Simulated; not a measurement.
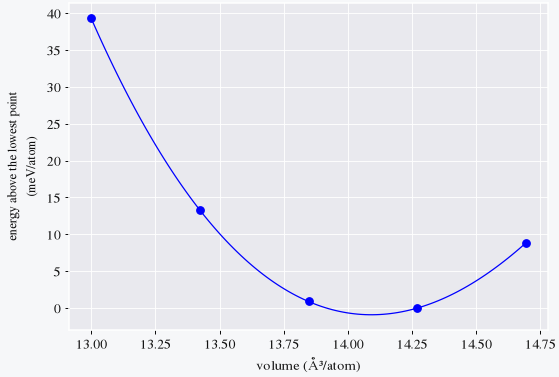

The plot gives the computed energy above the lowest point against volume for TbO, space group Fm-3m (No. 225) (one of a set of cubic test structures, which need not be the stable phase).

Calculation (development build): equation of state of a cubic crystal from periodic Kohn-Sham density functional theory without spin, third-order Birch-Murnaghan fit to the free energies; pressure of the converged LAPW basis. Level: r2SCAN.

structure type rock salt; atoms in cell 2; space group number 225; lattice centring face-centred primitive; k mesh 12×12×12; occupation method Fermi–Dirac; occupation width 0.1 eV; datasets all-electron LAPW; density tolerance 1e−09 eV; bands 29; nucleus point; search for lower states default.

Q: How stiff is the solid, and where is its volume at rest?

A: A third-order Birch–Murnaghan fit gives V0 = 14.09 Å³/atom, B0 = 131 GPa and B′ = 4.6.

Limits of the calculation: cubic model structure, not the ambient form; modest k-mesh, values are not fully converged in k; open f shell treated without spin; open f shell, state may not be the lowest.
